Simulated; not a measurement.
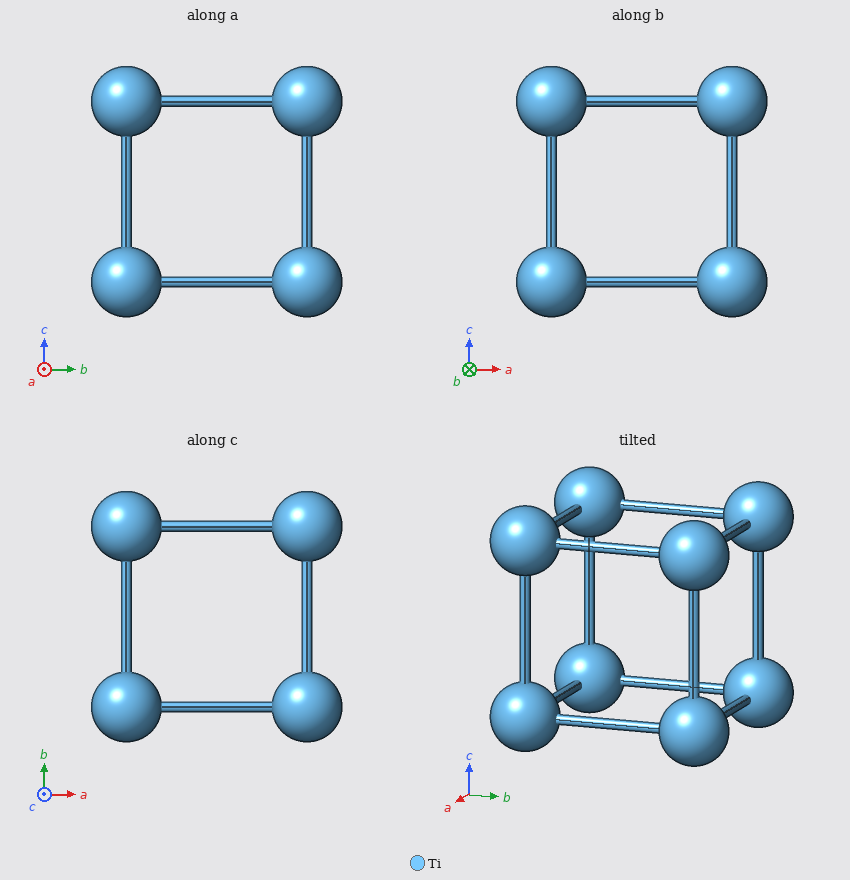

The image is a ball-and-stick drawing of a crystal, viewed along the a axis, along the b axis, along the c axis and slightly off an axis. The parallelepiped is the conventional unit cell.

Lattice parameters: a = 2.7468 Å, b = 2.7468 Å, c = 2.7468 Å, α = 90.000°, β = 90.000°, γ = 90.000°.

Q: Write the structure as a CIF with its space group and independent sites.

A:
```cif
data_structure
_symmetry_space_group_name_H-M 'P m -3 m'
_symmetry_Int_Tables_number 221
_cell_length_a 2.7468
_cell_length_b 2.7468
_cell_length_c 2.7468
_cell_angle_alpha 90.000
_cell_angle_beta 90.000
_cell_angle_gamma 90.000
_cell_volume 20.72
loop_
_atom_site_label
_atom_site_type_symbol
_atom_site_symmetry_multiplicity
_atom_site_Wyckoff_symbol
_atom_site_fract_x
_atom_site_fract_y
_atom_site_fract_z
_atom_site_occupancy
Ti1 Ti 1 a 0.0000 0.0000 0.0000 1
```

Origin of the cell: a structure type filled with this element by a generator (whether the element takes this form wasn't checked). Earlier steps of the study may have refined or changed the cell and positions. It went into a calculation with the program.

At this level of theory the cell isn't at rest (stretched, at -7 GPa), so its distances can differ from those at equilibrium, the more so the softer the solid.

Time and hardware: the PBE equation of state behind this took 1.4 s of wall time on one thread of Intel Xeon Platinum 8259CL (Skylake/Cascade Lake). Command: `dft run input.yaml --threads 1 --pin off --max-ram 3584MiB --backend cpu --events-out ev --progress --plain --runs-dir out`. The host was shared, so the time is rough. The program was a development build.
